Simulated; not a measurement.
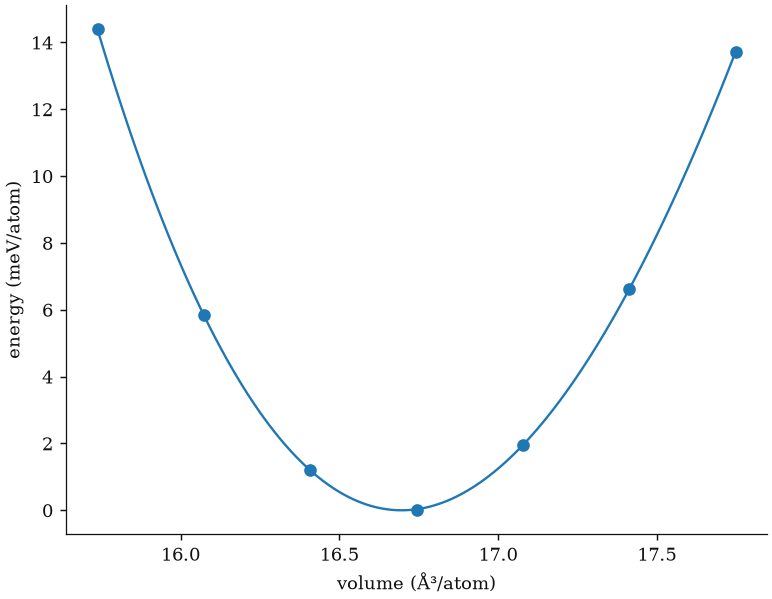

The picture above shows the energy against volume for GaP, space group P4/mmm (No. 123) (cell built by us, not taken from a database).

The given structure:
```
Ga P
1.0
     3.45666    0.00000    0.00000
     0.00000    3.45666    0.00000
     0.00000    0.00000    2.80256
Ga P
1 1
Direct
  0.00000 0.00000 0.00000
  0.50000 0.50000 0.50000
```

How it was computed, with an electronic-structure code: plane-wave DFT, no spin polarisation; energies at scaled volumes of the given cell, shape and fractions fixed, counted from the fit's minimum, third-order Birch-Murnaghan fit. Level: PBE.

```
       setting        value
        k mesh        8×8×9
   occupations  Fermi–Dirac
smearing width      0.05 eV
    potentials   built-in PAW
   wave cutoff       420 eV
density cutoff      1680 eV
```

From this curve and the settings, what does the calculation give for the pressure at the same points?

The pressure falls from 5.08 GPa at volume 15.74 Å³/atom to −3.92 GPa at 17.75 Å³/atom, and changes sign near 16.70 Å³/atom.

```json
{"volume (Å³/atom)": "15.74", "pressure (GPa)": "5.08"}
{"volume (Å³/atom)": "16.07", "pressure (GPa)": "3.12"}
{"volume (Å³/atom)": "16.41", "pressure (GPa)": "1.36"}
{"volume (Å³/atom)": "16.74", "pressure (GPa)": "-0.21"}
{"volume (Å³/atom)": "17.08", "pressure (GPa)": "-1.60"}
{"volume (Å³/atom)": "17.41", "pressure (GPa)": "-2.84"}
{"volume (Å³/atom)": "17.75", "pressure (GPa)": "-3.92"}
```

Caveats: shape and atomic fractions are frozen while scaling, which makes layered, chain and framework solids too stiff.

Timing: a run of the PBE equation of state behind this (2 atoms in its input) took 13 s on one thread of Intel Xeon at 2.3 GHz. The host was shared, and the program was a development build.
